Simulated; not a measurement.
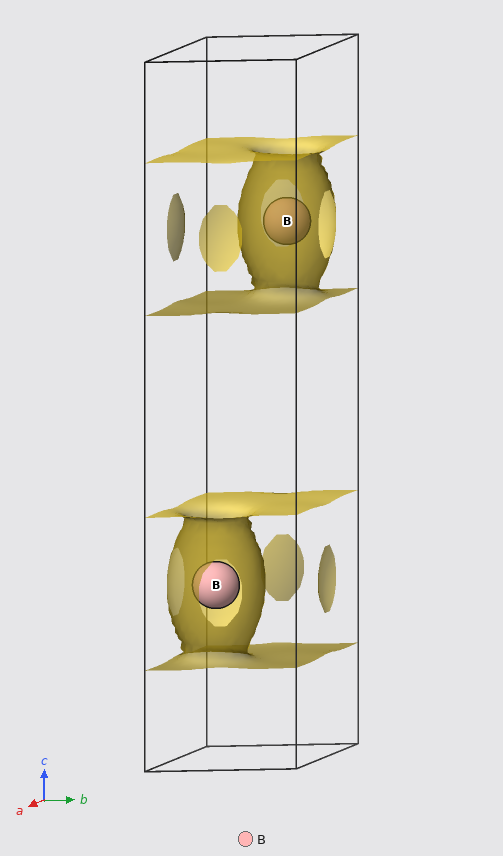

*B. Isosurface of the electron localisation function at 0.55 (yellow), seen slightly off an axis. Only the valence region is drawn (cores and ρ < 0.01 e/Å³ removed).*

Space group P6₃/mmc; a structure generated by program, which may or may not match a known phase.

The calculation used DFT PBE, scalar-relativistic, plane waves, PAW.

Q: Describe the localisation domains.

A: The surface consists of sheets that run through the cell in two directions, counted in one cell of 2 atoms. Regions shared between cells count once. There are no localised bonds or lone pairs at this value.

Values along some short contacts:
B–B (1.71 Å): the ELF peaks at about 0.75 between the atoms.

Q: Does the calculation give a band gap?

A: It is metallic or semimetallic at this level of theory: no gap opens.

The PBE single point behind this (2 atoms in its input) took 59 s of wall time on one thread of Intel Xeon at 2.5 GHz (Skylake/Cascade Lake), with a peak memory of 0.43 GiB. The host was shared, and the program was a development build.
